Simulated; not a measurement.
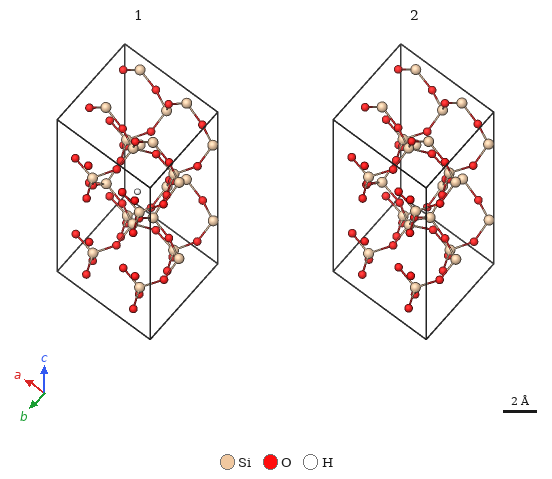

Two geometries of a defect cell of composition Si24O47H (cell charge +1), drawn at one scale. One is the start of a relaxation, the other its converged end. A ball-and-stick model of the cell of the calculation (origin shifted), seen from a free direction.

The calculation used an electronic-structure code, DFT, PBEsol, PAW, plane waves. Set-up: plane-wave cutoff 420 eV; k-point mesh 1 × 1 × 1; mesh shifted by (0.25, 0.25, 0.25); no spin polarisation; atoms relaxed in a fixed cell; force threshold 0.03 eV/Å; at most 80 steps.

Q: Which geometry has the lower energy?

A: Structure 2 is the relaxed one. The energy falls by 4.928 eV per cell of the calculation in 12 geometry steps. The largest force component goes from 3.1 to 0.021 eV/Å. The atom that moves furthest is the H atom (1.77 Å roughly along [−1 1 −2]). By element the largest moves are H 1.77 Å, O 0.26 Å, Si 0.13 Å. The lattice vectors keep their values. Among the contacts that change: H–Si 2.435 → 1.649 Å, H–Si 2.344 → 1.690 Å, O–Si 1.703 → 1.616 Å, O–Si 1.567 → 1.648 Å. New near contacts form: H–Si (2.34 → 1.69 Å), H–Si (2.43 → 1.65 Å). Among the angles between lasting bonds that change: Si–O–Si 143.3° → 155.3°, Si–O–Si 147.4° → 156.5°, Si–O–Si 142.0° → 149.9°.

Limits of the set-up: the cell is charged, on a uniform background, and energies carry no finite-size correction.

The PBEsol relaxation behind this (72 atoms in its input) needed 14 s (wall time) on one NVIDIA GB300 GPU, with 8 threads of Arm Neoverse V2. The host was shared, and the program was a development build.
